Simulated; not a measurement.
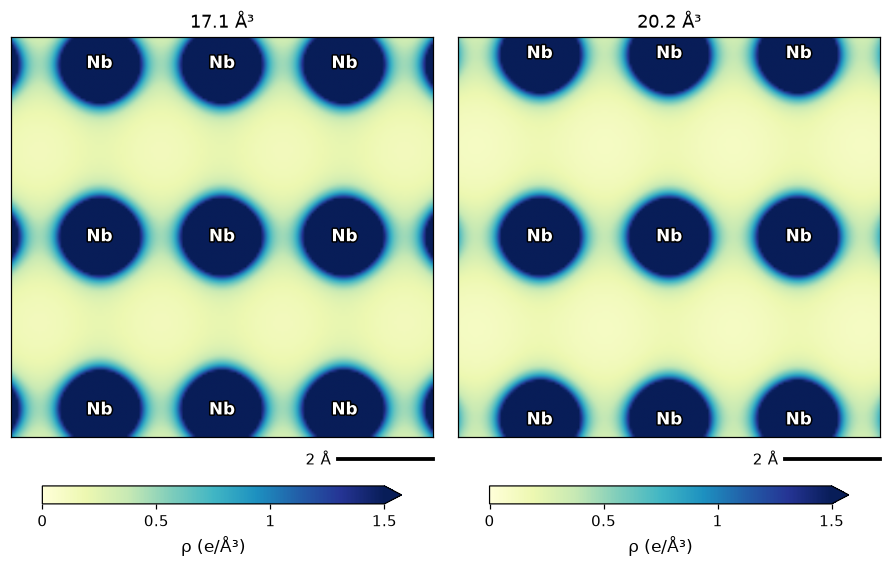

Nb. The valence electron density of cells scaled evenly to different volumes (given per atom above each panel), on the (101) plane of each (indices in the axes of the cell below), at one length scale and on one colour scale.

A generated structure, not necessarily the stable one; computed without spin polarisation.

Theory: DFT, PBEsol, plane waves (420 eV) with PAW, scalar-relativistic.

In a PAW calculation such maps are meaningful between the atoms, not at the nuclei.

The largest cell:

```cif
data_structure
_symmetry_space_group_name_H-M 'P 1'
_symmetry_Int_Tables_number 1
_cell_length_a 2.7215
_cell_length_b 2.7215
_cell_length_c 2.7215
_cell_angle_alpha 90.000
_cell_angle_beta 90.000
_cell_angle_gamma 90.000
_cell_volume 20.16
loop_
_atom_site_label
_atom_site_type_symbol
_atom_site_fract_x
_atom_site_fract_y
_atom_site_fract_z
_atom_site_occupancy
Nb1 Nb 0.00000 0.00000 0.00000 1
```

| volume (Å³/atom) | Nb–Nb contact in the plane (Å) | ρ at its midpoint (e/Å³) | pressure (GPa) | 
| --- | --- | --- | --- |
| 17.06 | 2.574 | 0.481 | 22.9 | 
| 17.83 | 2.613 | ? | ? | 
| 20.16 | 2.721 | 0.384 | −5.6 | 

> Estimate the missing row, and compare with the calculation.

Over the known rows ln ρ falls by 1.53 per Å of Nb–Nb distance (the line through the two), which gives 0.453 e/Å³ at 2.613 Å; the calculation gives 0.454 e/Å³. For the pressure, a straight line in volume between the neighbouring rows gives 15.8 GPa; the calculation gives 13.5, lower because pressure rises ever faster on compression.

Run times: 3 timed runs behind this (PBEsol equation of state) took 0.48 to 0.5 s of wall time each, on 2 threads of Intel Xeon 6975P-C (Granite Rapids). Launch command: `dft run input.yaml --threads 2 --pin off --max-ram 5120MiB --backend cpu --events-out ev --progress --plain --runs-dir out`. The hosts were shared, and the program was a development build.
